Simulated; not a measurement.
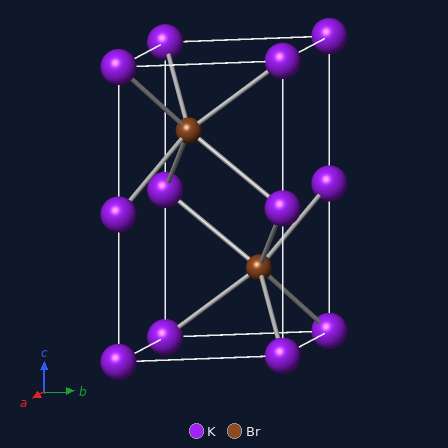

System: KBr, space group P6_3/mmc (No. 194) (cell built by us, not taken from a database). The picture shows the cell.

Starting cell:
```yaml
crystal:
  lattice:
    - [4.51937, 0.00000, 0.00000]
    - [-2.25969, 3.91389, 0.00000]
    - [0.00000, 0.00000, 7.96733]
  atoms:
    - { symbol: K, position: [0.00000, 0.00000, 0.00000] }
    - { symbol: K, position: [0.00000, 0.00000, 0.50000] }
    - { symbol: Br, position: [0.33333, 0.66667, 0.25000] }
    - { symbol: Br, position: [0.66667, 0.33333, 0.75000] }
```

Calculation: Born effective charges by linear response at the zone centre, in units of the proton charge, Cartesian axes of the given cell; DFT, PBEsol, plane waves, PAW. Level: PBEsol, no spin polarisation.

| setting | value |
| --- | --- |
| periodic directions | 3 |
| potentials | PAW |
| wave cutoff | 420 eV |
| k mesh | 6×6×4 |

Predict the mean Born effective charge of each atom. The cases: K 1; K 2; Br 1; Br 2.

All are equal in size, 1.13 e, and the charges add up to 0.00 e. The diagonal components of each atom differ by at most 0.06 e. The Born charge xx, in e, is 1.104 for K 1, 1.104 for K 2, −1.104 for Br 1 and −1.104 for Br 2. The Born charge zz, in e, is 1.168 for K 1, 1.168 for K 2, −1.168 for Br 1 and −1.168 for Br 2.

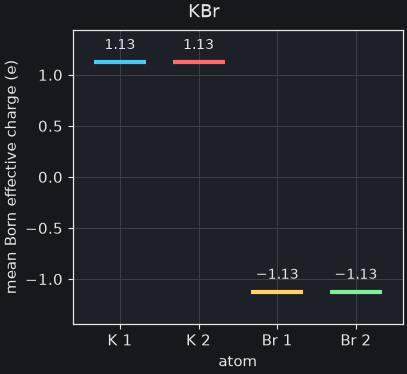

Timing: the PBEsol phonon run behind this needed 2.4 min of wall time on 2 threads of Intel Xeon at 2.5 GHz (Skylake/Cascade Lake), with a peak memory of 0.94 GiB. Launch command: `dft run input.yaml --threads 2 --pin off --max-ram 2211MiB --backend cpu --events-out ev --progress --plain --runs-dir out`. The host was shared with other jobs. The program was a development build.
